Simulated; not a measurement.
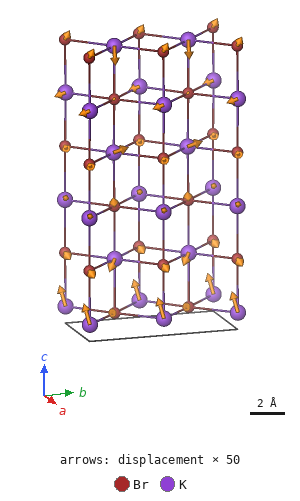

This is a relaxation of a slab of composition Br6K6. The starting structure is drawn; orange arrows show the displacements, magnified 50 times.

Style: ball-and-stick. Shown: the 1 × 2 repeat of the cell, outlined in the plane, without the vacuum, slightly off an axis.

Theory: DFT, PBEsol, PAW, plane waves. (plane-wave cutoff 420 eV; k-point mesh 6 × 6 × 1; no spin polarisation; atoms relaxed in a fixed cell; force threshold 0.03 eV/Å; at most 80 steps)

**What happened in the run?**

A K atom moves most relative to the structure's centre: 0.027 Å at 27° to the normal (+c side). By element the largest moves are K 0.027 Å, Br 0.017 Å. The cell stays as it was. Among the contacts that change: Br–K 3.288 → 3.258 Å, Br–K 3.272 → 3.246 Å, Br–K 3.241 → 3.267 Å, Br–K 3.257 → 3.273 Å. Over 1 geometry step the energy falls by 6.0 meV per cell of the calculation. Largest force component: 0.062 eV/Å at the start, 0.028 eV/Å at the end.

The PBEsol relaxation behind this (12 atoms in its input) took 3.2 s (wall time) on one NVIDIA GB200 GPU, with 8 threads of Arm Neoverse V2. The host was shared, and the program was a development build.
